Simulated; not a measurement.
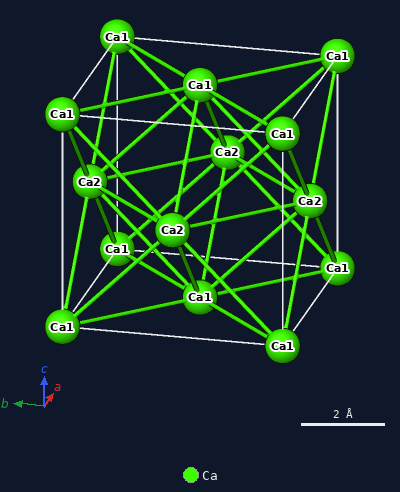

The input geometry (ball-and-stick view of the cell 2 times as large as that of the calculation, set on its symmetry axes, seen at an oblique angle; atoms are numbered from 1 in the order of the input). An atom can appear more than once, as a periodic image. Near neighbours in the periodic cell (some may lie outside the picture): Ca has 12 Ca at 3.91 Å.

# Single-point calculation, with input and output: Ca

System: Ca (Fm-3m, 2 atoms in the cell).
Method: DFT, PBE, all-electron LAPW, scalar-relativistic, no spin polarisation.

It belongs to a series of runs on one base structure; here: bulk in the slab's orientation, LAPW. Figures and captions count atoms from 1; the log counts them from 0 in places.

**Input**
```yaml
crystal:
  lattice:
    - [2.7627070339, 2.7627070339, 0.0]
    - [-2.7627070339, 2.7627070339, 0.0]
    - [0.0, 0.0, 5.5254140678]
  atoms:
    - { symbol: Ca, position: [0.0, 0.0, 0.0] }
    - { symbol: Ca, position: [0.5, 0.5, 0.5] }
kpoints:
  mp_grid: { grid: [9, 9, 7] }
scf:
  occupations: { method: fermi_dirac, width: 0.08 }
hamiltonian:
  xc: pbe
  pseudopotentials: { kind: all_electron, lapw: { basis_error: 0.001 } }
output:
  forces: true
  stress: true
  eigenvalues: true
```

Hardware: 1 thread of Arm Neoverse V1, 24 GiB of memory available, shared host.

Command:
```bash
dft run input.yaml --threads 1 --pin off --max-ram 3584MiB --backend cpu --events-out ev --progress --plain --runs-dir out
```

**What the program printed**
```
LAPW: plane waves up to 4.626 Å⁻¹, error target 1.0e-3 eV per atom; small_component_spin mean_spin; Ca in spheres of 1.954 Å, 10 of its electrons in bands, Dirac shells [] (how accurate: hamiltonian.pseudopotentials.lapw.basis_error, Limitations)
Engine: dft, aarch64-unknown-linux-gnu
Pseudopotentials: kind: all_electron
Pseudopotential: Ca, LAPW, valence charge 10, lapw/all_electron/scalar/gaussian/Ca, Koelling and Harmon's equation, gaussian nucleus
Functional definition: PBE
  parameter kappa = 0.804
  parameter beta = 0.06672455060314922
  exchange = pbe_x(kappa = kappa, mu = beta*pi^2/3)
  correlation = pbe_c(beta = beta)
Crystal: 2 atoms, lattice volume = 84.346 Å³
Basis set: ecut = 81.51835807003292 eV, 129 PW (Γ), exchange–correlation at level 2
Bands: 14, of which v1, the nominal top of the filled ones, is band 10 counted from 1 (9 counted from 0)
Symmetry: 32 space group operations
Space group: Fm-3m (ITA 225), of the structure as read, at distance tolerance 4.4e-5 Å
k-points: 60 of 567
Non-local potential: Ca, projectors of the file, none
Initial density: superposition of atomic densities (chi_scale 0.1, normalization cell)
Initial wavefunctions: plane waves of lowest kinetic energy (no species holds an atomic orbital)
Functional: x = pbe(κ = 0.804, μ = 0.2195149727645171), c = pbe(β = 0.06672455060314922)
iter 1 solved again at ethr=9.99e-5 eV; its pass at ethr=1.00e-1 eV (dr2=2.00e-2 eV) is discarded
SCF iter   1: F=—  HF=-37028.956413 eV  |F-HF|=—  |Δ(HF+E_count)|=         —  Δρ=3.52e-3  dr2=1.97e-2  ethr=9.99e-5  ⟨swp⟩=3.5  Hψ=6432  notcnv=0
preconditioner: auto → Kerker (q_TF=auto, 2.146 Å⁻¹)  [metal: Δε(μ)=0.029 eV  Ē_g=2.473 eV  σ=0.080 eV  W_gap=0.09  n_scr=14 (ndim 8)  ℏωp=8.1 eV  f_vac=0.000  D(μ)=2.84/eV (n_scr^D=20)]
SCF iter   2: F=—  HF=-37028.959240 eV  |F-HF|=—  |Δ(HF+E_count)|=   2.83e-3  Δρ=2.84e-3  dr2=1.32e-2  ethr=9.83e-5  ⟨swp⟩=2.0  Hψ=2836  notcnv=0
SCF iter   3: F=—  HF=-37028.963802 eV  |F-HF|=—  |Δ(HF+E_count)|=   4.56e-3  Δρ=1.57e-3  dr2=4.37e-3  ethr=6.60e-5  ⟨swp⟩=2.0  Hψ=2831  notcnv=0
iter 4 solved again at ethr=1.64e-6 eV; its pass at ethr=2.18e-5 eV (dr2=3.28e-4 eV) is discarded
SCF iter   4: F=—  HF=-37028.964131 eV  |F-HF|=—  |Δ(HF+E_count)|=   3.29e-4  Δρ=4.15e-4  dr2=3.27e-4  ethr=1.64e-6  ⟨swp⟩=2.0  Hψ=4584  notcnv=0
SCF iter   5: F=—  HF=-37028.964167 eV  |F-HF|=—  |Δ(HF+E_count)|=   3.54e-5  Δρ=7.82e-5  dr2=8.86e-6  ethr=1.63e-6  ⟨swp⟩=2.0  Hψ=2832  notcnv=0
SCF iter   6: F=—  HF=-37028.964166 eV  |F-HF|=—  |Δ(HF+E_count)|=   3.32e-7  Δρ=3.02e-5  dr2=1.18e-6  ethr=4.43e-8  ⟨swp⟩=2.0  Hψ=2832  notcnv=0
SCF iter   7: F=-37028.964167 eV  HF=-37028.964167 eV  |F-HF|=9.13e-9  |Δ(HF+E_count)|=   9.93e-8  Δρ=4.44e-6  dr2=2.37e-8  ethr=5.92e-9  ⟨swp⟩=2.0  Hψ=2832  notcnv=0
SCF 1 converged in 7 iterations: F = -37028.964167 eV  dr2 = 2.37e-8
```

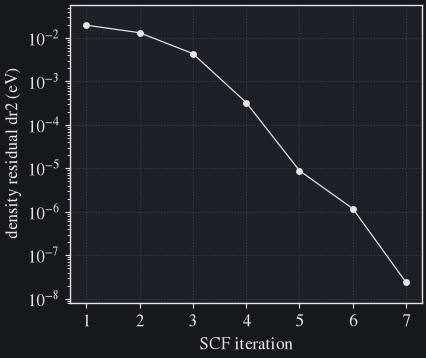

Convergence of the self-consistent field: density residual dr2 against the SCF iteration. The residual falls at every step.

```
SCF converged after 7 iterations
Free energy (F): -37028.964167 eV
Harris-Foulkes:  -37028.964167 eV  (|F-HF|=9.13e-9)
Internal energy: -37028.907831 eV  (E = F + TS)
E sigma→0 (E₀):  -37028.935999 eV
Entropy (-TS):   -0.056336 eV (-28.168 meV/atom)
Fermi energy:    5.241490 eV
--- Per-component energies (eV) ---
  E_band       = -344.583522
  E_kinetic    = 37317.571906
  E_xc         = -1966.203476
  E_electrostatic = -72380.276261  (all electrons and nuclei)
  E_smearing   = -0.056336  (= −TS)
  E_closure    = 0.000000  (closes the sum)
  E_atoms      = -37025.121175  (free atoms, spherical and without spin; not in F)
  Σ components = -37028.964167   (vs F -37028.964167, Δ=0.00e0)
  Basis errors (estimates in eV, not in F): energy 3.0e-4 per atom: plane waves 2.9e-4 (1.5e-4 summed), levels above the bands 7.4e-15, relativity 2.9e-9, radial functions 4.4e-6, core shells 7.8e-11; eigenvalues (radial functions only) 8.5e-7; not estimated: angular momenta, meshes, grids; target (lapw.basis_error) 1.0e-3; muffin-tin radii Ca 1.954 Å
--- Forces (eV/Å), atoms counted from 1 ---
  atom   1  Ca    -0.00000000    -0.00000000     0.00000000
  atom   2  Ca    -0.00000000    -0.00000000     0.00000000
  max |Σ_I F_I| component: 6.47e-32 eV/Å
--- Stress (GPa, compression-positive) ---
        0.016961       0.000000       0.000000
        0.000000       0.016961       0.000000
        0.000000       0.000000      -0.007866
  P = ⅓ Tr σ = 0.0087 GPa (0.087 kbar)
--- Band table (eV; the first three rows and the last of 60) ---
  k-point 0: bands = ["-36.7887", "-36.7707", "-17.8332", "-17.7530", "-17.7530", "-17.7032", "-17.7025", "-17.7025", "1.2134", "4.7837", "5.8157", "6.2011", "7.5741", "7.5742"]
  k-point 1: bands = ["-36.7878", "-36.7716", "-17.8271", "-17.7505", "-17.7505", "-17.7100", "-17.7050", "-17.7050", "1.3297", "4.4461", "5.8814", "6.3655", "7.4527", "7.6199"]
  k-point 2: bands = ["-36.7853", "-36.7741", "-17.8098", "-17.7435", "-17.7435", "-17.7288", "-17.7120", "-17.7120", "1.6717", "3.7206", "6.0734", "6.7283", "7.1418", "7.7597"]
  k-point 59: bands = ["-36.7710", "-36.7709", "-17.8031", "-17.7997", "-17.7881", "-17.7822", "-17.7513", "-17.7503", "5.2169", "5.3678", "5.8218", "5.9168", "5.9850", "6.0140"]
```

**Results in brief**

```csv
quantity,value
outcome,converged
space group (tolerance 0.01 Å),Fm-3m (225)
electrons in bands,20
free energy,−37028.9642 eV
Fermi energy,5.241 eV
pressure,0.01 GPa
largest force (length of the vector),under 0.001 eV/Å
wall time,5.1 s
peak memory,0.24 GiB
```
